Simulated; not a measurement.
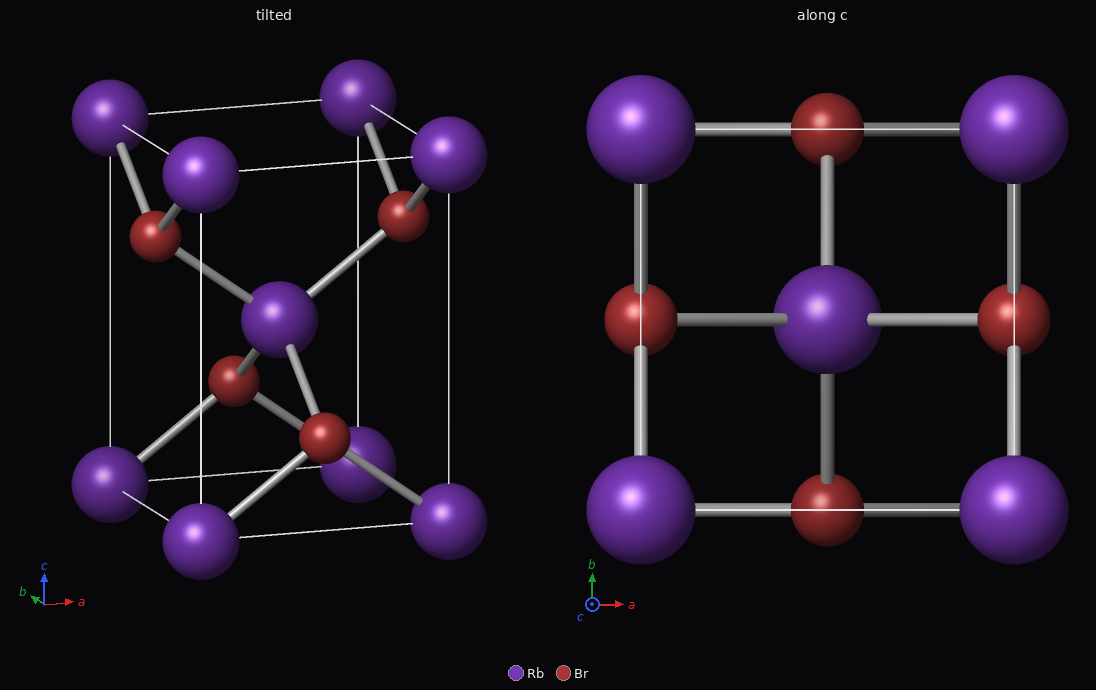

A ball-and-stick rendering, viewed slightly off an axis and along the c axis. Atoms at the boundary of the conventional unit cell (the box) are drawn once for each face, edge or corner they touch.

RbBr, space group Imm2 (No. 44), a = 5.419 Å, b = 5.526 Å, c = 7.739 Å, α = 90.00°, β = 90.00°, γ = 90.00°. The model was built from a structure type filled with these elements by a generator (whether the compound takes this form wasn't checked). The cell was then strained or its atoms displaced on purpose. It was run through an electronic-structure code as a DFT input.

This one geometry was computed with an electronic-structure code (DFT, plane waves, PAW) at three levels of theory: HSE06, PBE and r2SCAN. It was relaxed with r2SCAN and then strained.

Q: How does the band gap change with the level of theory?

A: PBE: a gap of 4.06 eV, indirect; r2SCAN: a gap of 4.64 eV, indirect; HSE06: a gap of 5.16 eV, indirect.

Q: Collect the results in a table.

A:
| level | cutoff (eV) | k-mesh of the run's cell | gap (eV) | pressure (GPa) |
| --- | --- | --- | --- | --- |
| HSE06 | 420 | 4×4×4 | 5.16 | 0.1 |
| PBE | 420 | 6×6×6 | 4.06 | 0.2 |
| r2SCAN | 500 | 6×6×6 | 4.64 | 0.0 |

Gaps are taken on the k-mesh, the band path or extra points of each run.

Wall time of the runs with 2 atoms in the input: PBE single point, 1.9 s; r2SCAN single point, 4.9 s; HSE06 single point, 23 s. They ran on 4 threads (processor not recorded). Each time covers all that its run computed. The program was a development build.
